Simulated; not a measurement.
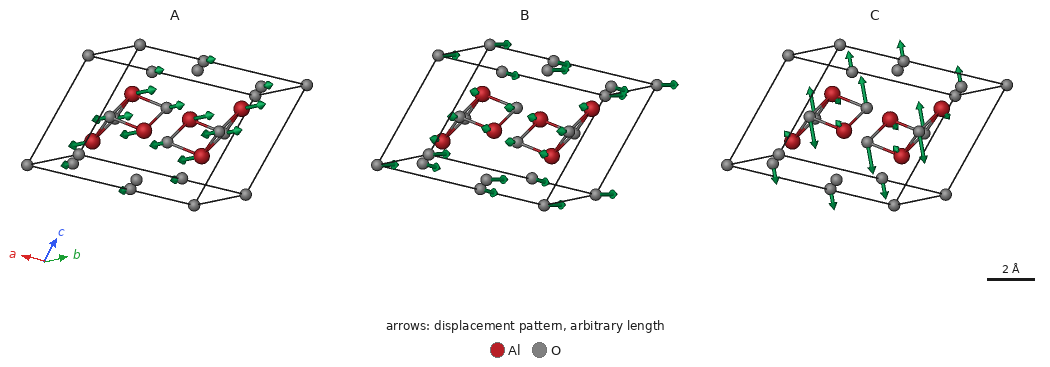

Modes of solid Al2O5 (a generated structure), space group C2/m (No. 12), at the zone centre. The green arrows are the displacements of the atoms (eigenvector over the root of the mass), of arbitrary overall length and sign. The picture is a ball-and-stick view of the conventional cell (2 times the calculation's cell), seen from a free direction. Lengths and directions refer to the drawn axes.

All numbers below come from an electronic-structure code, DFT PBE, scalar-relativistic, plane waves, PAW.

Frequencies are those without the non-analytic (LO–TO) term.

### Give the symmetry species and the selection rules of each.

A is B_g, Raman-active by symmetry (320 cm⁻¹). B is B_u, infrared-active by symmetry (19 cm⁻¹). C is A_g, Raman-active by symmetry (498 cm⁻¹). The crystal has a centre of inversion, so no mode is both.

Limits of the set-up: without a dispersion correction the spacing of layers or molecules that only dispersion holds together is unreliable.

The PBE phonon run behind this needed 17 min (wall time) on 4 threads of Intel Xeon at 2.5 GHz (Skylake/Cascade Lake), with a peak memory of 3.5 GiB. The host was shared, and the program was a development build.
